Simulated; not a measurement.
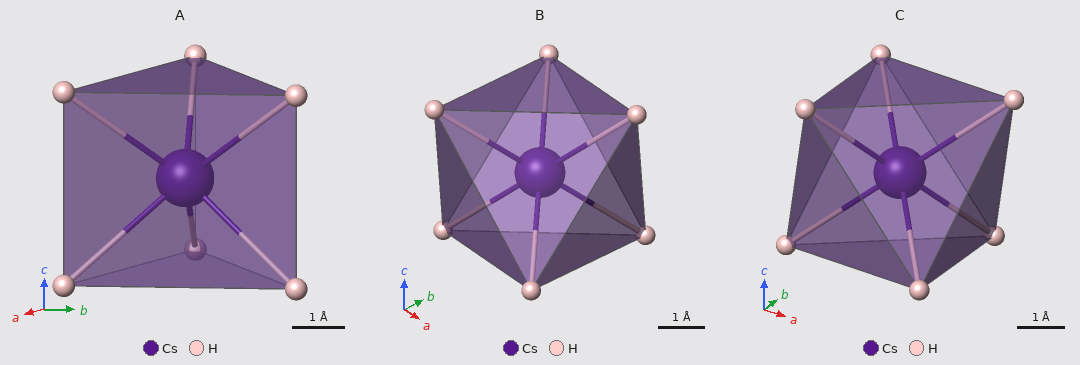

Coordination polyhedra in CsH (P-3m1). The shape measure S (0 to 100) is the computed least-squares distance from an ideal polyhedron; S = 0 means ideal. Source: the end point of a relaxation with DFT PBE, scalar-relativistic, plane waves, PAW; the starting structure was generated, so it need not be a known form of this composition.

Q: Which coordination does each panel show?

A: A. Cs2 site, CsH6: a slightly distorted trigonal prism (coordination number 6, S = 0.66; next best pentagonal pyramid, S = 16.7); mean bond 3.22 Å.
B. Cs3 site, CsH6: an essentially ideal octahedron (coordination number 6, S = 0.01; next best trigonal prism, S = 16.5); mean bond 3.20 Å.
C. Cs1 site, CsH6: an essentially ideal octahedron (coordination number 6, S = 0.01; next best trigonal prism, S = 16.5); mean bond 3.20 Å.

Timing: the PBE cell relaxation behind this (10 atoms in its input) took 2.1 min on one thread of Intel Xeon Platinum 8375C (Ice Lake), with a peak memory of 0.7 GiB. The host was shared with other jobs. The program was a development build.
